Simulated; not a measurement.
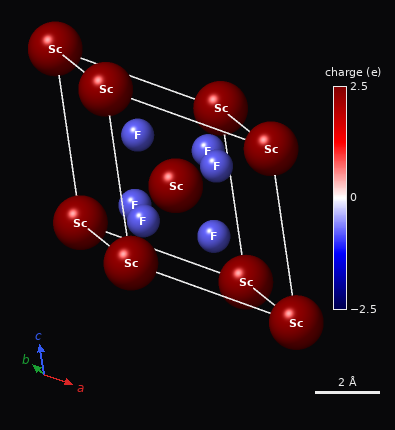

A spheres-only rendering, viewed slightly off an axis. Atoms at the boundary of the simulation cell (the box) are drawn once for each face, edge or corner they touch. The atoms of this ScF₃ cell are coloured by their Bader charge.

Run with DFT, PAW plane waves, PBE and these settings: E_cut = 420 eV, a 6×6×6 mesh of k-points, Fermi-Dirac smearing of 0.1 eV, no spin polarisation.

**Which element is the most positive, and which the most negative?**

Most positive: Sc; most negative: F. Charges: about Sc +2.2 e; F -0.7 e.

Note that this is a generated cell, made by putting these elements into a known structure type (the compound may or may not exist in this form), and that it hasn't been relaxed. It was run through an electronic-structure code as a DFT input.

Time and hardware: the run behind this (8 atoms in its input) needed 46 s on one thread (processor not recorded). The program was a development build.
